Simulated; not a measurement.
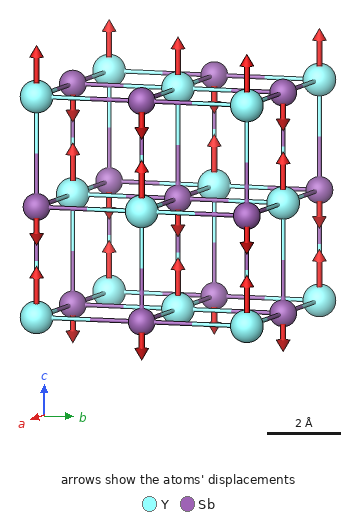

The lowest optical mode of a crystal of YSb (a generated structure) at a fixed volume, space group Fm-3m (No. 225), at the zone centre. The red arrows are the displacements of the atoms (eigenvector over the root of the mass), of arbitrary overall length and sign. The picture is a ball-and-stick view of the conventional cell (4 times the calculation's cell), seen slightly off an axis. Lengths and directions refer to the drawn axes.

Computed with an electronic-structure code, DFT PBE+D3(BJ), scalar-relativistic, plane waves, PAW. Settings: plane-wave cutoff 420 eV; k-point mesh 12 × 12 × 12; occupations fermi dirac; smearing width 0.15 eV; no spin polarisation.

The frequencies depend somewhat on the k-mesh and the smearing.

Q: Is the structure stable against all modes at this point?

A: Yes: this softest mode has a real frequency, and so have all others here. That speaks for this wave vector alone: the rest of the zone isn't judged here. This is the T₁u mode (triply degenerate; one member of the set is drawn) at 171 cm⁻¹, the only optical level, infrared-active by symmetry. The Y sublattice moves against the Sb sublattice, along c; the kinetic energy is shared as Y 58 %, Sb 42 %. In this calculation the crystal has no gap, so free carriers would screen its infrared response.

Time and hardware: the PBE+D3(BJ) phonon run behind this took 1.7 min on one thread of Intel Xeon at 2.5 GHz (Skylake/Cascade Lake), with a peak memory of 0.78 GiB. Command: `dft run input.yaml --threads 1 --pin off --max-ram 2560MiB --backend cpu --events-out ev --progress --plain --runs-dir out`. The host was shared, so the time is rough. The program was a development build.
